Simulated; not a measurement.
System: KCl, space group F-43m (No. 216) (cell built by us, not taken from a database).

The given structure:
```cif
data_structure
_symmetry_space_group_name_H-M 'P 1'
_symmetry_Int_Tables_number 1
_cell_length_a 4.8894
_cell_length_b 4.8894
_cell_length_c 4.8894
_cell_angle_alpha 60.000
_cell_angle_beta 60.000
_cell_angle_gamma 60.000
_cell_volume 82.65
loop_
_atom_site_label
_atom_site_type_symbol
_atom_site_fract_x
_atom_site_fract_y
_atom_site_fract_z
_atom_site_occupancy
K1 K 0.00000 0.00000 0.00000 1
Cl1 Cl 0.25000 0.25000 0.25000 1
```

Method: optical phonons of an insulator on the approach to the zone centre along x, y and z with the field of polar modes, imaginary frequencies are negative; plane waves with PAW datasets. Level: LDA, no spin polarisation.

```
    setting     value
wave cutoff    420 eV
     k mesh     6×6×6
occupations     fixed
   pressure  -0.8 GPa
```

What does the calculation give for the polar optical modes, transverse and longitudinal, approaching the zone centre along x?

The transverse (TO, twofold) lines lie at 151.7 and the longitudinal (LO) ones at 200.5 cm⁻¹, the same along x, y and z by the cubic symmetry.

```
at  frequency (cm⁻¹)  degeneracy  dipole strength ((D/Å)²/amu)
 x             151.7           2                          2.66
 x             200.5           1                          1.33
```

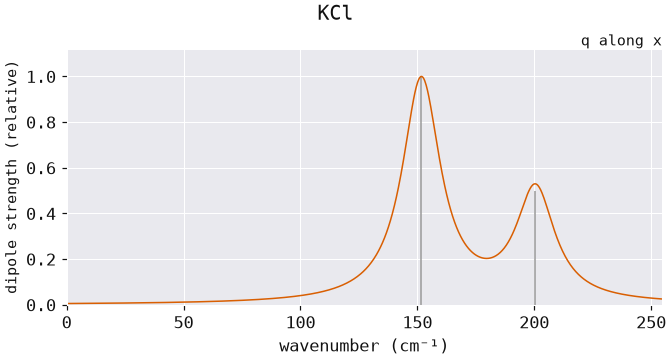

Lines are broadened by Lorentzians of 20 cm⁻¹ full width; the spectrum is scaled to its strongest line.

The LDA phonon run behind this took 2.9 min on one thread of Intel Xeon at 2.5 GHz (Skylake/Cascade Lake), with a peak memory of 0.57 GiB. The command was `dft run input.yaml --threads 1 --pin off --max-ram 2560MiB --backend cpu --events-out ev --progress --plain --runs-dir out`. The host was shared, so the time is rough. The program was a development build.
